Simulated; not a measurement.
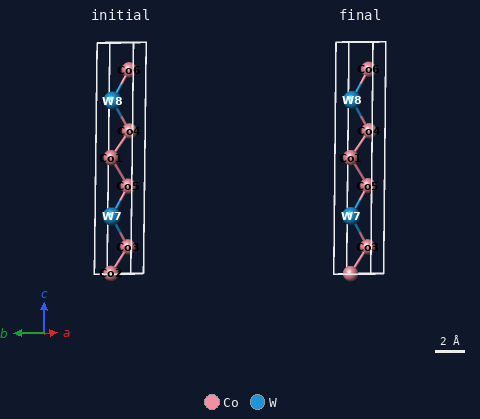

The structure of a crystal of Co$_{3}$W (a generated structure, set up in P1) (coarse preliminary run) before (left) and after (right) a relaxation, at one scale.

Style: ball-and-stick. Shown: the cell of the calculation, from a free direction.

Method: DFT PBE, scalar-relativistic, plane waves, PAW. Settings: plane-wave cutoff 420 eV; k-point mesh 12 × 12 × 2; occupations gaussian; smearing width 0.2 eV; collinear spin; cell and atoms relaxed; force threshold 0.025 eV/Å; at most 60 steps.

> Describe what moved and what it gained.

The run was cut off at its time limit before it had confirmed the relaxation, so the last structure need not be the relaxed one. After 1 geometry step the energy has fallen by 0.148 eV per cell of the calculation. Largest force component: 0.89 eV/Å at the start, 0.51 eV/Å at the end. The pressure goes from 8.35 to 0.24 GPa. W8 moves most relative to the cell: 0.055 Å roughly along [−3 −2 0]. Largest moves by element: W 0.055 Å, Co 0.029 Å. The drawn cell changes as follows: a 2.615 → 2.647 Å (+1.2 %), b 2.619 → 2.661 Å (+1.6 %), c 16.369 → 16.409 Å (+0.2 %), α 90.7° → 90.4°, β 89.6° → 89.7°; the volume changes by +3.2 %. Near-neighbour distances that change, for instance: Co4–W8 2.610 → 2.664 Å, Co4–W8 (another image) 2.585 → 2.639 Å, Co1–Co4 2.301 → 2.347 Å, Co1–Co1 2.619 → 2.661 Å. The space group stays P1 (No. 1). Cost: 9.3 min on 4 threads of Intel(R) Xeon(R) Processor @ 2.50GHz (Skylake/Cascade Lake), with other jobs on the host, peak memory 1.8 GiB.
